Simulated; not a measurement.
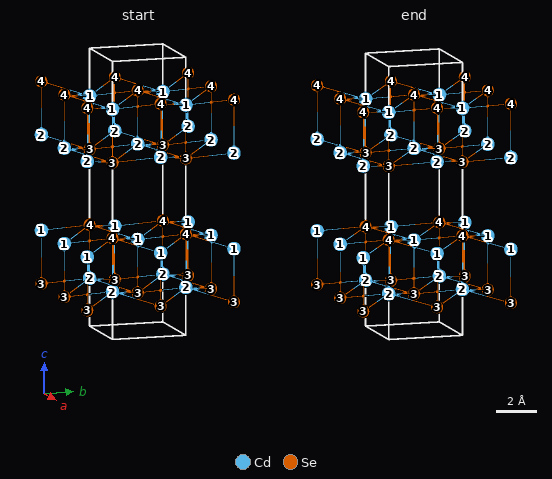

The structure of crystalline CdSe (built on the HgF-139 type type) before (left) and after (right) a relaxation, at one scale.

Style: ball-and-stick. Shown: the conventional cell (2 times the calculation's cell), slightly off an axis. Lengths and directions refer to the drawn axes.

All numbers below come from an electronic-structure code, DFT, r2SCAN+rVV10, plane waves, PAW. Set-up: plane-wave cutoff 500 eV; k-point mesh 8 × 8 × 8; occupations fermi dirac; smearing width 0.03 eV; no spin polarisation; cell and atoms relaxed; force threshold 0.01 eV/Å; at most 120 steps.

> Summarise the run.

The largest moves relative to the cell, 0.055 Å, are those of Cd1 and Cd2. Cd1 goes along +c. By element the largest moves are Cd 0.055 Å, Se 0.011 Å. Cell: a = b 3.867 → 3.891 Å (+0.6 %), c 14.223 → 13.966 Å (−1.8 %). Volume −0.6 %. Near-neighbour distances that change, for instance: Cd1–Se3 2.733 → 2.750 Å, Cd1–Se4 2.782 → 2.789 Å. Bond angles that change, for instance: Se3–Cd2–Se3 158.8° → 161.1°, Cd2–Se3–Cd2 158.8° → 161.1°. The space group stays I4/mmm (No. 139). The energy falls by 9.5 meV per cell of the calculation in 3 accepted moves (5 points after the start). The largest force component goes from 0.12 to 0.00037 eV/Å. Pressure: 0.75 GPa at the start and 0.00 GPa at the end. The line search rejected the trial step at point 1 of the run, counted from 0. At 1 point the geometry stayed and the basis and grid were re-selected for the new cell (energy shift of 0.1 meV per cell of the calculation at most each time). Cost: 2.6 min on 2 threads of Arm Neoverse V2, on a shared host, peak memory 0.99 GiB.
